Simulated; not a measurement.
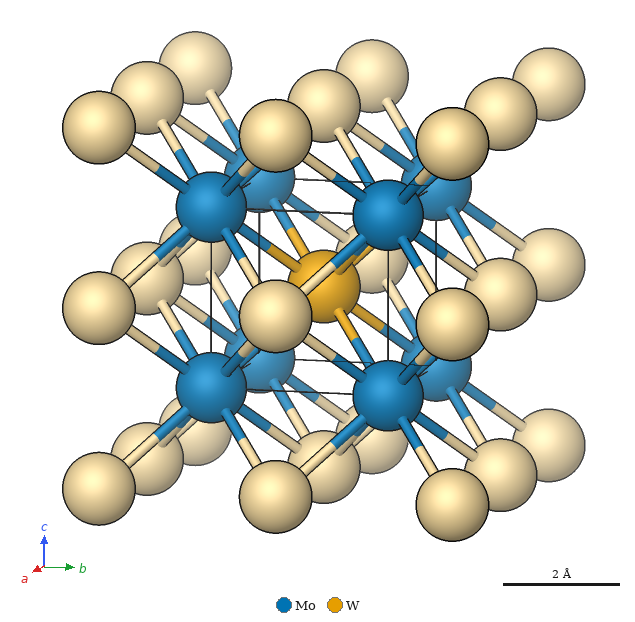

Ball-and-stick drawing of the structure, looking slightly off an axis. The edges of the conventional unit cell are marked. The bonded neighbours beyond the faces are included, in fainter colours.

MoW, caesium chloride (CsCl, B2) type, space group Pm-3m (No. 221), a = 3.172 Å, b = 3.172 Å, c = 3.172 Å, α = 90.00°, β = 90.00°, γ = 90.00°. The model was built from a random cell made by a generator, so it need not be a real form of the compound. Earlier steps of the study, as a rule a relaxation of our own, may have changed the cell and positions, so they can lie some per cent off the listed ones. It went into a calculation with the program.

This one geometry was computed with an electronic-structure code (DFT, plane waves, PAW) at three levels of theory: PBE, PBEsol and r2SCAN.

### Which level gives the highest pressure at this volume, and what does that say about its equilibrium volume?

Highest: PBE (0.0 GPa), which points to the largest equilibrium volume. Lowest, with the smallest volume: PBEsol (-8.2 GPa). Levels within 0.5 GPa of each other can't be told apart.

### How does the band gap change with the level of theory?

All levels give a metal.

### Collect the results in a table.

| level | cutoff (eV) | k-mesh of the run's cell | gap (eV) | pressure (GPa) |
| --- | --- | --- | --- | --- |
| PBE | 420 | 18×18×18 | metal | 0.0 |
| PBEsol | 420 | 18×18×18 | metal | -8.2 |
| r2SCAN | 500 | 18×18×18 | metal | -3.4 |

Gaps are taken on the k-mesh, the band path or extra points of each run.

Wall times with 2 atoms in the input: PBEsol single point, 84 s; PBE single point, 97 s; r2SCAN single point, 2.1 min. They ran on one thread of Intel Xeon at 2.5 GHz (Skylake/Cascade Lake). Launch command: `dft run input.yaml --threads 1 --pin off --max-ram 2560MiB --backend cpu --events-out ev --progress --plain --runs-dir out`. The times give a sense of scale, and aren't a controlled comparison. The hosts were shared, and the program was a development build.
